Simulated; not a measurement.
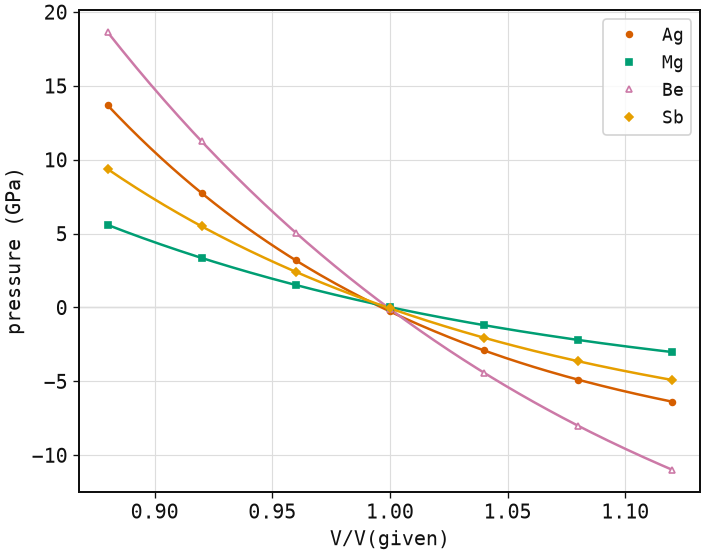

Plotted: pressure against V/V(given), with one curve for each element, for Ag, Be, Mg and Sb (all in space group Im-3m (No. 229)).

Computed with an electronic-structure code: plane-wave DFT, scalar-relativistic PAW made under PBE with cores redone for the functional, no dispersion; the given relaxed cell is scaled uniformly, energy at zero smearing counts from the unscaled cell, pressure at the given Fermi-Dirac smearing is positive in compression. Level: revPBE, no spin polarisation.

| setting | value |
| --- | --- |
| wave cutoff | 420 eV |
| smearing width | 0.1 eV |

Settings that differ: Ag: k mesh 15×15×15; Mg: k mesh 14×14×14; Be: k mesh 20×20×20; Sb: k mesh 13×13×13; V(given) differs: Ag 18.64 Å³/atom, Mg 23.55 Å³/atom, Be 8.00 Å³/atom, Sb 27.69 Å³/atom.

### Order the curves by fitted bulk modulus, smallest first.

Mg 34, Sb 55, Ag 77, Be 119 GPa.

### For Ag: read off the course of the pressure.

It falls from 13.69 GPa at V/V(given) 0.88 to −6.38 GPa at 1.12, and changes sign near 1.00.

### For Mg: read off the course of the pressure.

It falls from 5.59 GPa at V/V(given) 0.88 to −3.02 GPa at 1.12, and changes sign near 1.00.

### For Be: read off the course of the pressure.

It falls from 18.64 GPa at V/V(given) 0.88 to −10.99 GPa at 1.12, and changes sign near 1.00.

### For Sb: how does the pressure vary with V/V(given)?

It falls from 9.37 GPa at V/V(given) 0.88 to −4.91 GPa at 1.12, and changes sign near 1.00.

Time and hardware: 28 timed runs behind this (revPBE equation of state) needed 0.54 to 1.4 s of wall time each (median 0.81 s), on 2 threads of Arm Neoverse V1 (where recorded). Some hosts were shared with other jobs. The program was a development build.
